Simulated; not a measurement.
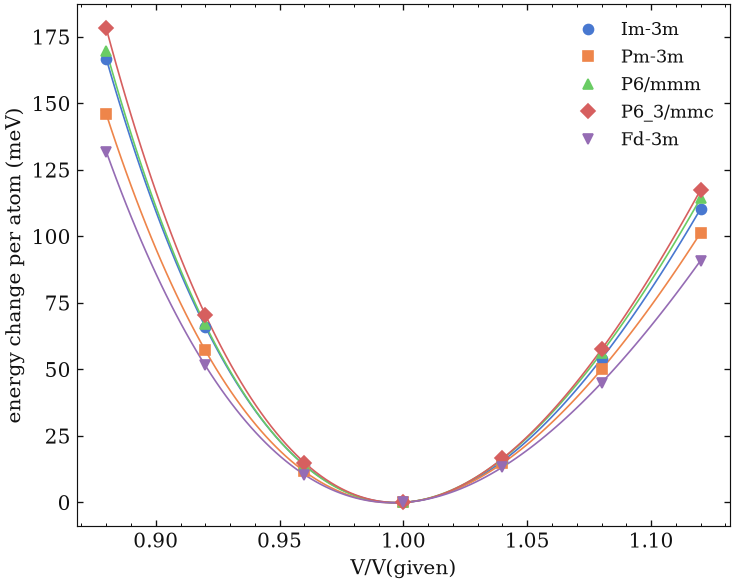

Caption: Energy change per atom against V/V(given), with one curve for each structure, for Rh. Each energy curve has its own zero, so the curves don't rank the structures.

Settings that differ: Im-3m: k mesh 16×16×16; Pm-3m: k mesh 14×14×14; P6/mmm: k mesh 9×9×13; P6_3/mmc: k mesh 15×15×4; Fd-3m: k mesh 11×11×11; V(given) differs: Im-3m 15.32 Å³/atom, Pm-3m 17.26 Å³/atom, P6/mmm 15.28 Å³/atom, P6_3/mmc 14.88 Å³/atom, Fd-3m 22.14 Å³/atom.

The fitted equilibrium volumes, smallest first, are P6_3/mmc 14.84, P6/mmm 15.23, Im-3m 15.28, Pm-3m 17.19, Fd-3m 22.05 Å³/atom. The fitted bulk moduli, smallest first, are Fd-3m 109, Pm-3m 155, Im-3m 195, P6/mmm 201, P6_3/mmc 214 GPa.

Calculation: plane-wave DFT, scalar-relativistic PAW made under PBE with cores redone for the functional, no dispersion; the given relaxed cell is scaled uniformly, energy at zero smearing counts from the unscaled cell, pressure at the given Fermi-Dirac smearing is positive in compression. Level: BLYP, no spin polarisation.

- wave cutoff: 420 eV
- smearing width: 0.1 eV

One of the inputs:
```
crystal:
  lattice:
    - [4.3572828429, 0.0, 0.0]
    - [-2.1786414215, 3.7735176334, 0.0]
    - [0.0, 0.0, 2.6764894026]
  atoms:
    - { symbol: Rh, position: [0.0, 0.0, 0.0] }
    - { symbol: Rh, position: [0.3333333333, 0.6666666667, 0.5] }
    - { symbol: Rh, position: [0.6666666667, 0.3333333333, 0.5] }
hamiltonian:
  xc: blyp
  pseudopotentials:
    kind: paw
    paw:
      Rh: "pseudopotentials/Rh.paw"
basis:
  ecutwfc: 420
  fft_grid_basis: typed
kpoints:
  mp_grid: { grid: [9, 9, 13], shift: [0, 0, 0] }
magnetization:
  spin_polarized: false
scf:
  occupations: { method: fermi_dirac, width: 0.1 }
  lower_state_search: "off"
output:
  stress: true
```

Cost: 35 timed runs behind this (BLYP equation of state) took 0.7 to 5.7 s of wall time each (median 1.3 s), on 2 threads of Arm Neoverse V1 (where recorded). Some hosts were shared with other jobs. The program was a development build.
